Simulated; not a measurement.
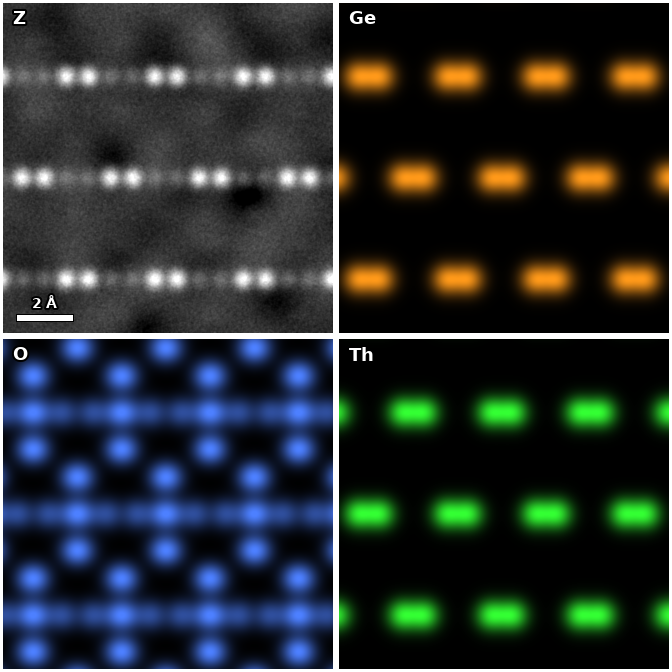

A crystal along [102]. Panel Z: The image is simulated as a sum over atoms of Z^1.6, blurred by a 0.50 Å probe (no channelling). The display is stretched by a gamma of 0.65; percentages refer to the linear signal. Shot noise and the speckle of an amorphous layer were added. The other panels are simulated element maps (the number of atoms of one element along the beam, blurred by 0.9 Å; each on its own scale, no channelling).

Which columns does each element occupy?

Answer. The projected cell (3.22 × 4.02 Å, 114°) holds 8 columns: 4 of O, 2 of Ge + O and 2 of Th + O. Columns shared by several elements: Th + O and Ge + O. The brightest columns of the Z-contrast image hold Th + O.

The crystal is ThGeO4 (I4_1/amd, No. 141). Model: the end point of a relaxation at fixed volume with DFT PBE, scalar-relativistic, plane waves, PAW.

Cost: a run of the PBE fixed-volume relaxation behind this (12 atoms in its input) needed 45 s (wall time) on 8 threads (processor not recorded). The program was a development build.
